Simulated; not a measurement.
# How the conductance of ZrC/BeS/ZrC changes with thickness

Wanted: T(E), the conductance and its decay constant for ZrC/BeS/ZrC. Both electrodes are ZrC rock salt(111); the barrier is BeS zinc blende(111) (whole bilayers). In the first transport cell, after relaxation, the nearest pair of electrode and barrier is Zr–S at 2.68 Å, along the normal, at the lower face and Zr–Be at 2.95 Å, at a slant, at the upper one. All share a net of side 3.33 Å, which strains the lower electrode by +0.0 % and the barrier by -3.5 %, against typed lattice constants near PBE's. The first steps treat the bulk electrodes alone.

Calculated with an electronic-structure code; PBE DFT, plane waves, PAW files, in the first sound run; inputs show where later runs differ.

## Step 1: The starting structure

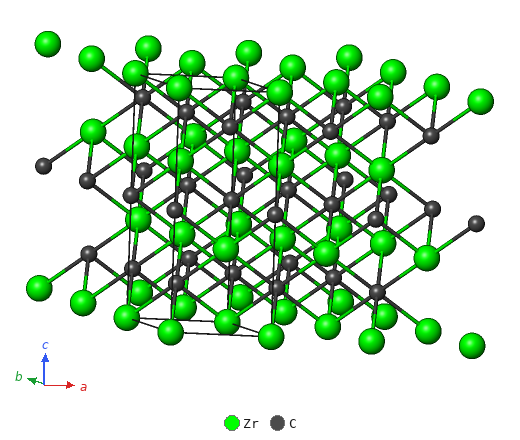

Start, viewed slightly off an axis; zirconium green, carbon dark grey. 3×3×1 cells are drawn. Bonds to atoms that aren't drawn are left out. Some periodic images of atoms are drawn too.

## Step 2: The strained electrode

The electrode is held to the junction's net and relaxed along the normal; its spacing is used for the ideal lead layers.

Contents of input.yaml:

```yaml
crystal:
  lattice:
    - [3.33, 0.0, 0.0]
    - [-1.665, 2.8838645946, 0.0]
    - [0.0, 0.0, 8.1587702258]
  atoms:
    - { symbol: Zr, position: [0.0, 0.0, 0.0] }
    - { symbol: C, position: [0.3333333333, 0.6666666667, 0.1666666667] }
    - { symbol: Zr, position: [0.6666666667, 0.3333333333, 0.3333333333] }
    - { symbol: C, position: [0.0, 0.0, 0.5] }
    - { symbol: Zr, position: [0.3333333333, 0.6666666667, 0.6666666667] }
    - { symbol: C, position: [0.6666666667, 0.3333333333, 0.8333333333] }
kpoints:
  mp_grid: { grid: [12, 12, 4] }
scf:
  occupations: { method: fermi_dirac, width: 0.1 }
  max_iter: 150
hamiltonian:
  xc: pbe
relax:
  f_tol: 0.01
  max_steps: 40
  cell: { fix: [a, b, angles] }
```

Launch:

```bash
> dft run input.yaml --threads 4 --pin off --max-ram 10240MiB --backend cpu --events-out ev --progress --plain --runs-dir out
```

Numbers of over 12 decimals in the logs are rounded to 6 here.

Log:

```text
Engine: dft, aarch64-unknown-linux-gnu
Pseudopotentials: kind: paw
Pseudopotential: Zr, paw, valence charge 12, recommended cutoff 420 eV (normal), Zr.paw
Pseudopotential: C, paw, valence charge 4, recommended cutoff 420 eV (normal), C.paw
Functional definition: PBE
  parameter kappa = 0.804
  parameter beta = 0.066725
  exchange = pbe_x(kappa = kappa, mu = beta*pi^2/3)
  correlation = pbe_c(beta = beta)
Crystal: 6 atoms, lattice volume = 78.351 Å³
Basis set: ecut = 420 eV, 1563 PW (Γ), exchange–correlation on 48×48×120 points (8 copies of the dense FFT grid, shifted against one another)
Bands: 30, of which v1, the nominal top of the filled ones, is band 24 counted from 1 (23 counted from 0)
Symmetry: 36 space group operations
Space group: R-3m (ITA 166), of the structure as read, at distance tolerance 4.3e-5 Å
k-points: 69 of 576
Non-local potential: Zr, projectors of the file, l = 0: 3, l = 1: 2, l = 2: 2, l = 3: 2
Non-local potential: C, projectors of the file, l = 0: 2, l = 1: 2, l = 2: 1
PAW form: soft (Blöchl's): semilocal exchange-correlation on the pseudo side does not see the compensation charge
PAW one-centre angular grid: Zr, 590 points (default); XC on 64 Gauss nodes
PAW one-centre angular grid: C, 110 points (default); XC on 64 Gauss nodes
Initial density: superposition of atomic densities (neutral atoms: chi_scale 0, normalization atom), corrected by the library's trained network
Initial wavefunctions: pseudopotential atomic-orbital guess
Functional: x = pbe(κ = 0.804, μ = 0.219515), c = pbe(β = 0.066725)
SCF iter   1: F=—  HF=-13309.503495 eV  |F-HF|=—  |Δ(HF+E_count)|=         —  Δρ=1.38e-3  dr2=1.43e-3  ethr=1.77e-3  ⟨swp⟩=4.2  Hψ=8009  notcnv=0
preconditioner: auto → Kerker (q_TF=auto, 2.514 Å⁻¹)  [metal: Δε(μ)=0.090 eV  Ē_g=16.613 eV  σ=0.100 eV  W_gap=0.22  n_scr=24 (ndim 8)  ℏωp=27.2 eV  f_vac=0.000  D(μ)=0.91/eV (n_scr^D=2)]
SCF iter   2: F=—  HF=-13309.501703 eV  |F-HF|=—  |Δ(HF+E_count)|=   1.79e-3  Δρ=5.48e-4  dr2=8.00e-5  ethr=2.99e-6  ⟨swp⟩=2.0  Hψ=4199  notcnv=0
SCF iter   3: F=—  HF=-13309.501772 eV  |F-HF|=—  |Δ(HF+E_count)|=   6.84e-5  Δρ=2.47e-4  dr2=1.41e-5  ethr=1.67e-7  ⟨swp⟩=2.0  Hψ=2618  notcnv=0
SCF iter   4: F=—  HF=-13309.501787 eV  |F-HF|=—  |Δ(HF+E_count)|=   1.52e-5  Δρ=2.69e-5  dr2=4.22e-7  ethr=2.93e-8  ⟨swp⟩=2.9  Hψ=3640  notcnv=0
iter 5 did not close the SCF: its close was put off for the readings that it lacked (scf_convergence_deferred on its scf_iter line)
SCF iter   5: F=-13309.501787 eV  HF=-13309.501787 eV  |F-HF|=7.99e-9  |Δ(HF+E_count)|=   1.74e-8  Δρ=9.15e-6  dr2=4.35e-8  ethr=8.80e-10  ⟨swp⟩=2.3  Hψ=3171  notcnv=0
SCF iter   6: F=-13309.501787 eV  HF=-13309.501787 eV  |F-HF|=3.09e-10  |Δ(HF+E_count)|=   1.52e-8  Δρ=1.54e-6  dr2=7.87e-10  ethr=9.06e-11  ⟨swp⟩=2.0  Hψ=6627  notcnv=0
SCF 1 converged in 6 iterations: F = -13309.501787 eV  dr2 = 7.87e-10
  greatest PAW one-centre occupation: 0.996 electrons in one spin orbital (limit 2), on the Zr atom at site 4 (counted from 0), in its partial waves of l = 0
relax step   1: F+E_penalty+E_count = -13309.50178707 eV  Δ(F+E_penalty+E_count) = +0.000e0 eV  max|allowed force component| = 3.194e-26 eV/Å  Δτ_max = 0.0000 Å  P = -0.108 GPa  Ω = 78.351 Å³  fix = [a, b, alpha, beta, gamma]  reactions: a -0.087, b -0.087 GPa  (6 SCF iters, dr2 threshold 1.00e-7 eV, accepted)
Crystal: 6 atoms, lattice volume = 78.276 Å³
Initial density: handed on by an earlier stage of this run
Initial wavefunctions: those handed on with the density
iter 1 solved again at ethr=5.61e-8 eV; its pass at ethr=3.10e-3 eV (dr2=2.69e-5 eV) is discarded
SCF iter   1: F=—  HF=-13309.501860 eV  |F-HF|=—  |Δ(HF+E_count)|=         —  Δρ=1.56e-4  dr2=2.28e-5  ethr=5.61e-8  ⟨swp⟩=2.0  Hψ=10192  notcnv=0
preconditioner: auto → Kerker (q_TF=auto, 2.515 Å⁻¹)  [metal: Δε(μ)=0.087 eV  Ē_g=16.614 eV  σ=0.100 eV  W_gap=0.21  n_scr=24 (ndim 8)  ℏωp=27.2 eV  f_vac=0.000  D(μ)=0.91/eV (n_scr^D=2)]
SCF iter   2: F=—  HF=-13309.501855 eV  |F-HF|=—  |Δ(HF+E_count)|=   5.83e-6  Δρ=4.54e-5  dr2=1.24e-6  ethr=4.75e-8  ⟨swp⟩=2.0  Hψ=2893  notcnv=0
SCF iter   3: F=—  HF=-13309.501854 eV  |F-HF|=—  |Δ(HF+E_count)|=   1.74e-7  Δρ=2.03e-5  dr2=2.27e-7  ethr=2.59e-9  ⟨swp⟩=2.3  Hψ=2686  notcnv=0
SCF iter   4: F=-13309.501854 eV  HF=-13309.501854 eV  |F-HF|=1.95e-10  |Δ(HF+E_count)|=   2.16e-8  Δρ=2.59e-6  dr2=4.74e-9  ethr=1.18e-10  ⟨swp⟩=4.0  Hψ=7281  notcnv=0
SCF 2 converged in 4 iterations: F = -13309.501854 eV  dr2 = 4.74e-9
relax step   2: F+E_penalty+E_count = -13309.50185440 eV  Δ(F+E_penalty+E_count) = -6.733e-5 eV  max|allowed force component| = 4.506e-27 eV/Å  Δτ_max = 0.0000 Å  P = +0.105 GPa  Ω = 78.276 Å³  energy of the carried Pulay correction = +9.224e-5 eV  fix = [a, b, alpha, beta, gamma]  (4 SCF iters, dr2 threshold 5.69e-8 eV, rejected (line search))
Crystal: 6 atoms, lattice volume = 78.323 Å³
iter 1 solved again at ethr=2.14e-8 eV; its pass at ethr=3.10e-3 eV (dr2=1.03e-5 eV) is discarded
SCF iter   1: F=—  HF=-13309.501836 eV  |F-HF|=—  |Δ(HF+E_count)|=         —  Δρ=9.75e-5  dr2=8.85e-6  ethr=2.14e-8  ⟨swp⟩=2.0  Hψ=10205  notcnv=0
preconditioner: auto → Kerker (q_TF=auto, 2.514 Å⁻¹)  [metal: Δε(μ)=0.086 eV  Ē_g=16.613 eV  σ=0.100 eV  W_gap=0.21  n_scr=24 (ndim 8)  ℏωp=27.2 eV  f_vac=0.000  D(μ)=0.91/eV (n_scr^D=2)]
SCF iter   2: F=—  HF=-13309.501834 eV  |F-HF|=—  |Δ(HF+E_count)|=   1.93e-6  Δρ=2.82e-5  dr2=4.59e-7  ethr=1.84e-8  ⟨swp⟩=2.0  Hψ=2893  notcnv=0
SCF iter   3: F=—  HF=-13309.501834 eV  |F-HF|=—  |Δ(HF+E_count)|=   6.19e-8  Δρ=1.24e-5  dr2=8.10e-8  ethr=9.57e-10  ⟨swp⟩=2.3  Hψ=2674  notcnv=0
SCF iter   4: F=—  HF=-13309.501834 eV  |F-HF|=—  |Δ(HF+E_count)|=   8.34e-9  Δρ=1.52e-6  dr2=1.63e-9  ethr=1.69e-10  ⟨swp⟩=2.9  Hψ=3757  notcnv=0
SCF iter   5: F=-13309.501834 eV  HF=-13309.501834 eV  |F-HF|=9.09e-12  |Δ(HF+E_count)|=  1.98e-10  Δρ=2.98e-7  dr2=4.88e-11  ethr=1.00e-12  ⟨swp⟩=3.1  Hψ=8516  notcnv=0
SCF 3 converged in 5 iterations: F = -13309.501834 eV  dr2 = 4.88e-11
relax step   3: F+E_penalty+E_count = -13309.50183405 eV  Δ(F+E_penalty+E_count) = -4.697e-5 eV  max|allowed force component| = 6.377e-29 eV/Å  Δτ_max = 0.0000 Å  P = -0.030 GPa  Ω = 78.323 Å³  energy of the carried Pulay correction = +3.402e-5 eV  fix = [a, b, alpha, beta, gamma]  reactions: a -0.044, b -0.044 GPa  (5 SCF iters, accepted)
Initial wavefunctions: pseudopotential atomic-orbital guess (no wavefunctions were taken with the density)
iter 1 solved again at ethr=3.94e-8 eV; its pass at ethr=3.10e-3 eV (dr2=1.89e-5 eV) is discarded
SCF iter   1: F=—  HF=-13309.501774 eV  |F-HF|=—  |Δ(HF+E_count)|=         —  Δρ=2.17e-6  dr2=5.10e-10  ethr=3.94e-8  ⟨swp⟩=3.3  Hψ=13596  notcnv=0
eigensolver tolerance schedule: the retry pair's looser diagonalisation over-reported the residual by 37057.29 of it (diagonalisation noise at 0.89 of the residual, at the tolerance the schedule requests for it); recorded, not acted on — ethr = c·dr2/N_el stays at c = 1.0e-1
SCF iter   2: F=—  HF=-13309.501774 eV  |F-HF|=—  |Δ(HF+E_count)|=   2.75e-7  Δρ=1.20e-6  dr2=1.47e-10  ethr=1.06e-12  ⟨swp⟩=3.4  Hψ=4509  notcnv=0
SCF iter   3: F=-13309.501774 eV  HF=-13309.501774 eV  |F-HF|=0.00e0  |Δ(HF+E_count)|=  5.44e-10  Δρ=1.17e-7  dr2=2.49e-12  ethr=1.00e-12  ⟨swp⟩=4.0  Hψ=6513  notcnv=0
SCF 4 converged in 3 iterations: F = -13309.501774 eV  dr2 = 2.49e-12
relax step   4: F+E_penalty+E_count = -13309.50177358 eV  Δ(F+E_penalty+E_count) = +6.046e-5 eV  max|allowed force component| = 4.061e-27 eV/Å  Δτ_max = 0.0000 Å  P = -0.030 GPa  Ω = 78.323 Å³  fix = [a, b, alpha, beta, gamma]  reactions: a -0.045, b -0.045 GPa  stress off target by 1.43e-3 GPa on what of the cell is left free  SCF on the basis re-selected at this cell (its energy is not comparable with the rows above)  (3 SCF iters)
basis re-selected at this cell: Δ(F+E_penalty+E_count) = +6.046e-5 eV, ΔP = -0.001 GPa vs the last step (what re-selecting the basis moved, of the pressure what is left beyond the Pulay correction that the steps carried, after the strain that the cell walked since its last selection, with what the two solves' SCF thresholds leave and, on support functions, any second-order correction that the steps lacked; it is no m [...]
SCF converged after 3 iterations
Free energy (F): -13309.501774 eV
Harris-Foulkes:  -13309.501774 eV  (|F-HF|=0.00e0)
Internal energy: -13309.470842 eV  (E = F + TS)
E sigma→0 (E₀):  -13309.486308 eV
Entropy (-TS):   -0.030932 eV (-5.155 meV/atom)
Fermi energy:    14.786617 eV
--- Per-component energies (eV) ---
  E_band       = -150.969470
  E_kinetic    = 1266.574692
  E_local      = -1792.846401  (includes V_loc(G=0)·N_el)
  E_nonlocal   = 313.140960
  E_hartree    = 538.134614
  E_xc         = -633.987875
  E_vxc        = -757.912926  (∫ρ·V_xc dr)
  E_paw        = -9155.955961  (= ΣΔE_a)
  E_vpaw       = -256.195138  (= ΣTr[D̂ρ^β])
  E_aug_tail   = 0.000102  (compensation charges beyond the density's cutoff)
  E_ewald      = -3844.530972
  E_smearing   = -0.030932  (= −TS)
  E_closure    = -0.000000  (closes the sum)
  Σ components = -13309.501774   (vs F -13309.501774, Δ=0.00e0)
--- Forces (eV/Å), atoms counted from 1 ---
  atom   1  Zr     0.00000000     0.00000000     0.00000000
  atom   2  C      0.00000000    -0.00000000     0.00000000
  atom   3  Zr    -0.00000000     0.00000000     0.00000000
  atom   4  C      0.00000000     0.00000000     0.00000000
  atom   5  Zr     0.00000000     0.00000000     0.00000000
  atom   6  C     -0.00000000    -0.00000000     0.00000000
  max |Σ_I F_I| component: 1.75e-27 eV/Å
--- Stress (GPa, compression-positive) ---
       -0.044866      -0.000000      -0.000000
       -0.000000      -0.044866      -0.000000
       -0.000000      -0.000000      -0.001428
  P = ⅓ Tr σ = -0.0304 GPa (-0.304 kbar)
--- Relaxed structure (3 steps of the walk, 2 accepted, 1 SCFs on fresh bases) ---
  F+E_penalty+E_count = -13309.50177358 eV   max|allowed force component| = 4.061e-27 eV/Å   (the final SCF, on the basis selected at the relaxed cell)
  cell:  # Å, volume = 78.3234 Å³
    - [3.330000, 0, 0]
    - [-1.665000, 2.883865, 0]
    - [0, 0, 8.155906]
  atoms:
    - { symbol: Zr, position: [0, 0, 0] }
    - { symbol: C, position: [0.333333, 0.666667, 0.166667] }
    - { symbol: Zr, position: [0.666667, 0.333333, 0.333333] }
    - { symbol: C, position: [0, 0, 0.5] }
    - { symbol: Zr, position: [0.333333, 0.666667, 0.666667] }
    - { symbol: C, position: [0.666667, 0.333333, 0.833333] }
```

Elapsed: 12 s, on 4 threads of Arm Neoverse V1, shared host; peak memory 0.47 GiB; 35 s of CPU time.

Little changed from the start: no atom moved by 0.005 Å and no cell edge by 0.1 %.

Numbers from this step:

```yaml
free_energy: -13309.5018 eV
fermi_energy: 14.79 eV
pressure: -0.03039 GPa
```

(Continued in part 2 of 6.)

[Logs are printed without paths, hosts, clocks, repeated set-up lines and the standing remarks that a program may print on its own settings, such as how far it seeks lower states.]

[Hosts, paths, dates, database ids (printed as entryN), source tags and the programs' standing remarks are cut or masked in the printed files.]
